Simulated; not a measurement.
W₂Se

Input file:

```
crystal:
  lattice:
    - [3.0550230618, 0.0, 0.0]
    - [-1.5275115309, 2.6457275806, 0.0]
    - [0.0, 0.0, 12.4902215312]
  atoms:
    - { symbol: W, position: [0.0, 0.0, 0.5818397211] }
    - { symbol: W, position: [0.0, 0.0, 0.0818397211] }
    - { symbol: W, position: [0.3333333333, 0.6666666667, 0.732009432] }
    - { symbol: W, position: [0.6666666667, 0.3333333333, 0.232009432] }
    - { symbol: Se, position: [0.0, 0.0, 0.3799954169] }
    - { symbol: Se, position: [0.0, 0.0, 0.8799954169] }
basis:
  ecutwfc: 420
kpoints:
  mp_grid: { grid: [12, 12, 4] }
hamiltonian:
  xc: pbe
scf:
  occupations: { method: gaussian, width: 0.1 }
output:
  forces: true
  stress: true
  eigenvalues: true
  write_density: true
  write_potential: true
  elf: true
  volumetric_format: npy
relax:
  adjacent_minimum: "off"
  f_tol: 0.01
  max_steps: 30
  cell: { stress_tol: 0.1, fix: [volume] }
```

Command:

```sh
dft run input.yaml --threads 1 --pin off --max-ram 2560MiB --backend cpu --events-out ev --progress --plain --runs-dir out
```

Below, planes, directions and counts refer to the conventional cell (a = 2.96 Å, b = 2.96 Å, c = 13.28 Å, α = 90.00°, β = 90.00°, γ = 120.00°).

The fields are those of the relaxed geometry.

Space group P6₃mc; a generated structure, not necessarily the stable one; changed on purpose from its base cell (volume × 0.91, shape and atoms relaxed); computed pressure about 4 GPa in this cell.

Level of theory: DFT PBE, scalar-relativistic, plane waves, PAW.

The density is the valence pseudo-density of a PAW calculation; it isn't the true density close to the nuclei.

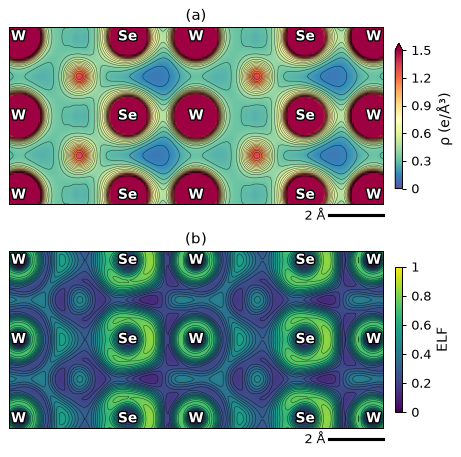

Figure 1. (a) valence charge density (pseudo); (b) electron localisation function on the (11̄0) plane of the conventional cell.

What does the map show?

Answer.
- The section cuts through W and Se sites.
- Atoms just off the plane (W, 0.9 Å away) can leave unmarked features too.
- W–W (2.96 Å): ρ at the midpoint is about 0.31 e/Å³; the ELF is about 0.40 at the midpoint.
- Between the atoms the lowest density in this plane is 0.11 e/Å³.
- The features right at W lie inside the PAW spheres, where the map follows smoothed inner orbitals and isn't to be read closely.

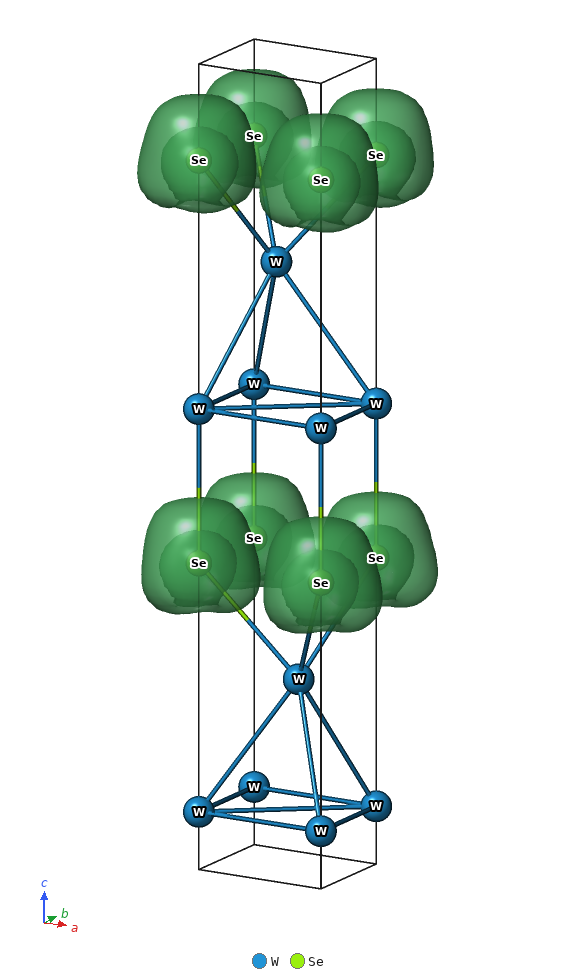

Figure 2. Isosurface of the ELF at 0.7 (green), seen slightly off an axis. Only the valence region is drawn (cores and ρ < 0.01 e/Å³ removed). Sticks mark near contacts.

Describe the localisation domains.

Answer. The ELF exceeds this value in two regions wrapped around Se (the valence shell of each), counted in one cell of 6 atoms. Any copies at cell faces, edges or corners count once. Profiles from the grid: W–Se (2.51 Å): the ELF is about 0.45 at the midpoint. W–W (2.84 Å): the ELF is about 0.40 at the midpoint.

Does the calculation give a band gap?

Answer. It has no gap at the Fermi level in this calculation; for some compounds with open d or f shells that is a failure of the functional, or of the magnetic order tried, and not a property.

Run time: the PBE fixed-volume relaxation behind this (6 atoms in its input) took 6.1 min on one thread of Intel Xeon at 2.7 GHz, with a peak memory of 0.55 GiB. The host was shared with other jobs. The program was a development build.
